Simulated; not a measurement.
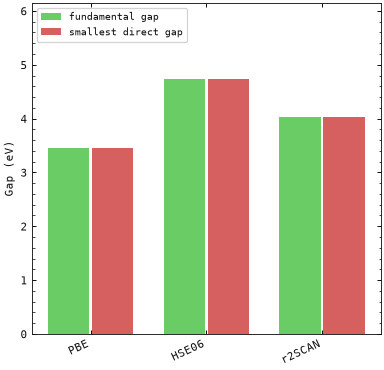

Gaps of AlN, space group P2_1/m (No. 11), 4 atoms in the cell, h-MgO (five-fold) type, shear (xy) strain +5.3%, at several levels of theory on one cell (plane waves and PAW; edges over the mesh and the special points).

> How does the gap depend on the level, and does its kind change?

In rising order: PBE 3.45 eV, r2SCAN 4.02 eV and HSE06 4.73 eV. It is direct at every level.

Run times: 3 timed runs behind this (inputs of 4 atoms) needed 5.9 to 42 s of wall time each, on 4 threads of Arm Neoverse N1. The hosts were shared, and the program was a development build.
